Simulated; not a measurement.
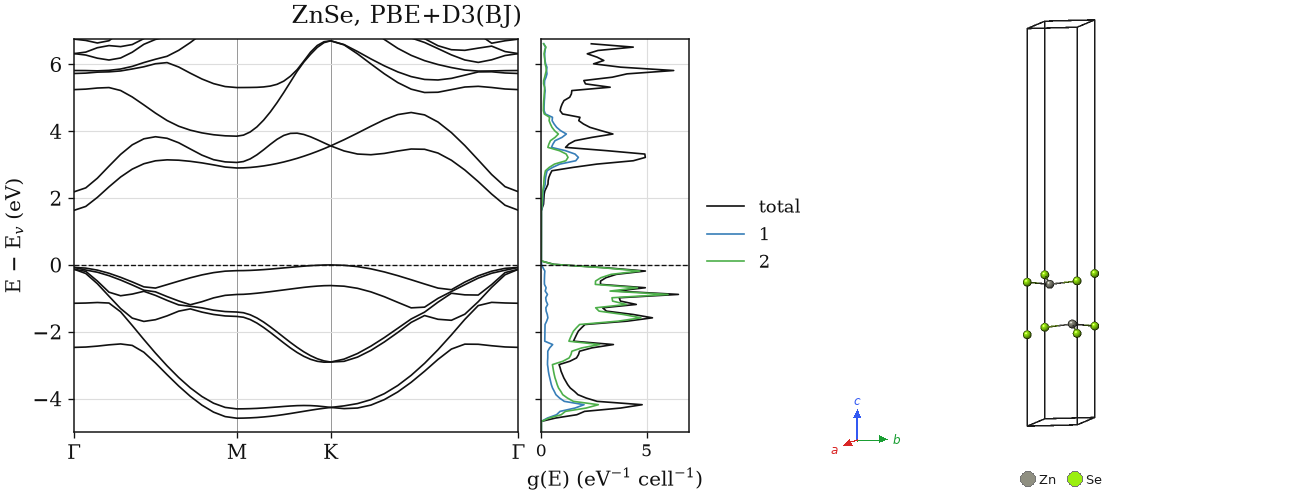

Band structure and density of states, beside the structure. Energies are counted from the top of the valence band. The partial curves are projected on Löwdin-orthogonalised atomic shells; they sum to less than the total at higher energies, where shells without a projector contribute.

The material is ZnSe (sheet), 4 atoms in the cell.

Method: DFT PBE+D3(BJ), scalar-relativistic, plane waves, PAW, no spin polarisation, 12×12×1 k mesh, Gaussian smearing of 0.02 eV.

### Assign each number in the legend. The candidates: Se, Zn.

1 is Zn; 2 is Se.

### What does the band structure say about the gap?

A semiconductor. The gap along this path is 1.63 eV and indirect, from the valence-band top at K to the conduction-band bottom at Γ; the smallest direct gap is 1.71 eV, at Γ.

The structure is an invented one, so it need not be a known or stable phase.

The PBE+D3(BJ) single point behind this (4 atoms in its input) took 4.1 min of wall time on one thread of Intel Xeon at 2.5 GHz (Skylake/Cascade Lake), with a peak memory of 0.82 GiB. The host was shared, so the time is rough. The program was a development build.
